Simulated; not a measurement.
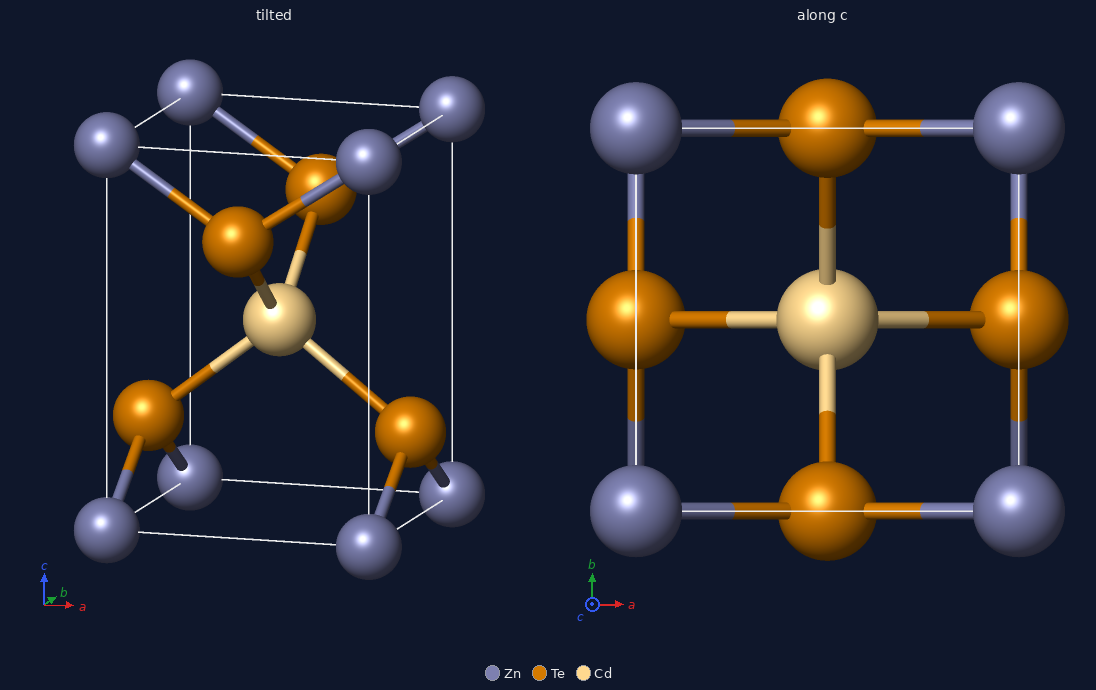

Structure drawing (ball-and-stick), viewed slightly off an axis and along the c axis. One conventional unit cell is outlined, and atoms on its boundary appear in each equivalent place.

ZnCdTe$_{2}$, space group P-4m2 (No. 115), a = 4.464 Å, b = 4.464 Å, c = 6.382 Å, α = 90.00°, β = 90.00°, γ = 90.00°. Provenance: a structure type filled with these elements by a generator (whether the compound takes this form wasn't checked). Earlier steps of the study may have refined or changed the cell and positions. It was run through an electronic-structure code as a DFT input.

This one geometry was computed with an electronic-structure code (DFT, plane waves, PAW) at five levels of theory: PBE with spin-orbit coupling, HSE06, PBE, PBE0 and r2SCAN. It was relaxed beforehand with r2SCAN.

### How does the band gap change with the level of theory?

PBE with spin-orbit coupling: a gap of 0.56 eV, direct; PBE: a gap of 0.83 eV, direct; r2SCAN: a gap of 1.35 eV, direct; HSE06: a gap of 1.76 eV, direct; PBE0: a gap of 2.37 eV, direct.

### Collect the results in a table.

| level | cutoff (eV) | k-mesh of the run's cell | gap (eV) | pressure (GPa) |
| --- | --- | --- | --- | --- |
| PBE with spin-orbit coupling | 420 | 6×6×4 | 0.56 | 1.3 |
| HSE06 | 420 | 4×4×4 | 1.76 | 0.4 |
| PBE | 420 | 6×6×4 | 0.83 | 1.2 |
| PBE0 | 420 | 4×4×4 | 2.37 | 0.3 |
| r2SCAN | 500 | 6×6×4 | 1.35 | 0.0 |

Gaps are taken on the k-mesh, the band path or extra points of each run.

Timing: 5 timed runs behind this (inputs of 4 atoms) took 17 s to 2.5 min of wall time each (median 47 s), on 2 threads of Arm Neoverse V2. For example: PBE band structure, 17 s; r2SCAN single point, 20 s; HSE06 single point, 2.5 min; PBE0 single point, 2.5 min. The times give a sense of scale, and aren't a controlled comparison. The hosts were shared with other jobs. The program was a development build.
